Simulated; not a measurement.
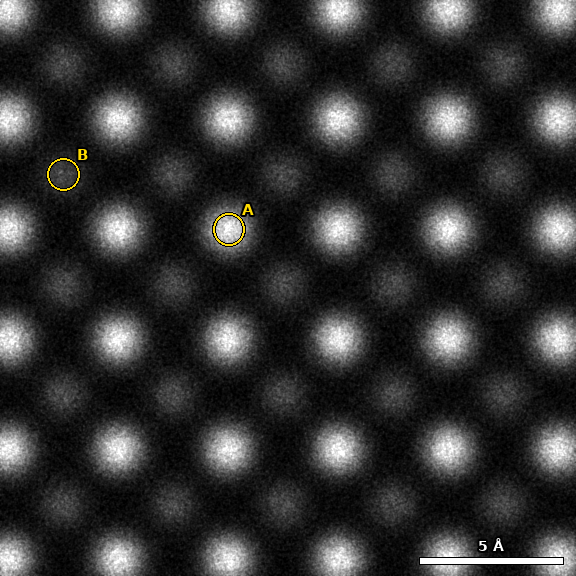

HAADF-like image of RbCl (Pm-3m, No. 221) along [001]. Simulation: incoherent imaging, intensity Z^1.6 per atom, probe width 1.30 Å, thin sample. The probe carries 25 % of its weight in a tail 2.5 times as wide. Shot noise was added. Structure used: the input geometry of a calculation.

```cif
data_structure
_symmetry_space_group_name_H-M 'Pm-3m'
_symmetry_Int_Tables_number 221
_cell_length_a 3.8854
_cell_length_b 3.8854
_cell_length_c 3.8854
_cell_angle_alpha 90.000
_cell_angle_beta 90.000
_cell_angle_gamma 90.000
_cell_volume 58.65
loop_
_atom_site_label
_atom_site_type_symbol
_atom_site_symmetry_multiplicity
_atom_site_Wyckoff_symbol
_atom_site_fract_x
_atom_site_fract_y
_atom_site_fract_z
_atom_site_occupancy
Rb1 Rb 1 a 0.00000 0.00000 0.00000 1
Cl1 Cl 1 b 0.50000 0.50000 0.50000 1
```

Question: Name the elements in each circled column.

Answer: A: Rb (1 Rb per 3.89 Å along the beam; the brightest kind). B: Cl (1 Cl per 3.89 Å along the beam; about 25 % of the brightest peak). Brightness is counted from the darkest point of the image.

Run time: the PBEsol single point behind this (2 atoms in its input) took 2.4 s on 4 threads (processor not recorded). The program was a development build.
